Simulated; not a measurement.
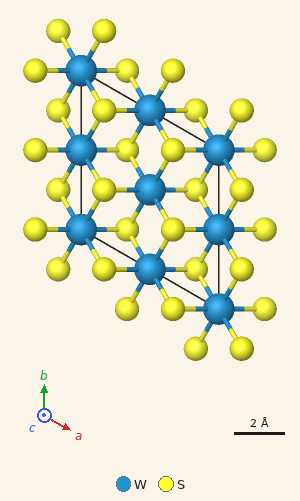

Starting frame of a dynamics run of a 12-atom cell of WS2 (built on the 1T (CdI2) bulk type). Style: ball-and-stick. Shown: the simulation cell, along the c axis. Bonds to atoms that aren't drawn are left out.

Level of theory: DFT, r2SCAN, plane waves, PAW.

Input file:
```yaml
crystal:
  lattice:
    - [6.4575288123, 1.0e-10, 0.0]
    - [-3.2287644062, 5.5923839971, 0.0]
    - [0.0, 0.0, 5.9936451124]
  atoms:
    - { symbol: W, position: [0.0, 0.0, 0.0] }
    - { symbol: S, position: [0.1666666667, 0.3333333333, 0.2566832689] }
    - { symbol: S, position: [0.3333333333, 0.1666666667, 0.7433167311] }
    - { symbol: W, position: [0.0, 0.5, 0.0] }
    - { symbol: S, position: [0.1666666667, 0.8333333333, 0.2566832689] }
    - { symbol: S, position: [0.3333333333, 0.6666666667, 0.7433167311] }
    - { symbol: W, position: [0.5, 0.0, 0.0] }
    - { symbol: S, position: [0.6666666667, 0.3333333333, 0.2566832689] }
    - { symbol: S, position: [0.8333333333, 0.1666666667, 0.7433167311] }
    - { symbol: W, position: [0.5, 0.5, 0.0] }
    - { symbol: S, position: [0.6666666667, 0.8333333333, 0.2566832689] }
    - { symbol: S, position: [0.8333333333, 0.6666666667, 0.7433167311] }
kpoints:
  mp_grid: { grid: [3, 3, 2] }
hamiltonian:
  xc: r2scan
scf:
  occupations: { method: fermi_dirac, width: 0.039 }
md:
  ensemble: nvt_langevin
  temperature: 450
  timestep: 2.0
  n_steps: 40
  initial_velocities: maxwell_boltzmann
  seed: 2138
```

Launched with:
```bash
dft run input.yaml --threads 4 --pin off --max-ram 3686MiB --backend cpu --events-out ev --progress --plain --runs-dir out
```

Q: What does the trajectory do?

A: Over the second half the temperature averages 447 K (spread ±51 K). The temperature is still climbing (220 K in the second quarter, 481 K in the last), so the run isn't equilibrated. The potential energy still changes at the end, so equilibrium isn't shown. The potential energy in the second half lies on average 7.7 meV per atom above the first frame. Root-mean-square distances from the starting positions over the second half, with the common drift of all atoms taken out: W 0.11 Å, S 0.11 Å. The run lasts only 80 fs, too short to tell vibration from diffusion.

Along the run (each row but the first and the last is the mean over the interval that it begins):

```json
{"time (fs)": "0.0", "potential energy (meV/atom)": "0.0", "T (K)": "412"}
{"time (fs)": "10.0", "potential energy (meV/atom)": "23.8", "T (K)": "221"}
{"time (fs)": "20.0", "potential energy (meV/atom)": "36.1", "T (K)": "167"}
{"time (fs)": "30.0", "potential energy (meV/atom)": "29.3", "T (K)": "272"}
{"time (fs)": "40.0", "potential energy (meV/atom)": "17.4", "T (K)": "379"}
{"time (fs)": "50.0", "potential energy (meV/atom)": "8.5", "T (K)": "438"}
{"time (fs)": "60.0", "potential energy (meV/atom)": "6.7", "T (K)": "459"}
{"time (fs)": "70.0", "potential energy (meV/atom)": "1.0", "T (K)": "495"}
{"time (fs)": "80.0", "potential energy (meV/atom)": "-6.0", "T (K)": "523"}
```

The paths of the atoms, magnified 3 times:

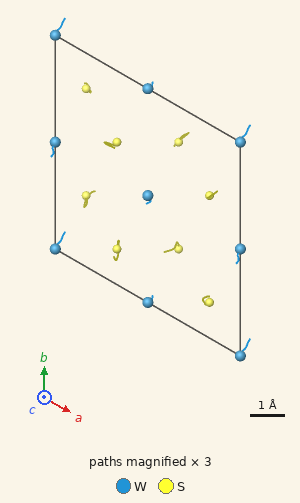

Limits of the set-up: the k-point mesh may be coarse for a cell with partly filled bands; without a dispersion correction the spacing of layers or molecules that only dispersion holds together is unreliable.

Cost: 5.7 min on 4 threads of Arm Neoverse V1, on a shared host, peak memory 1.1 GiB.
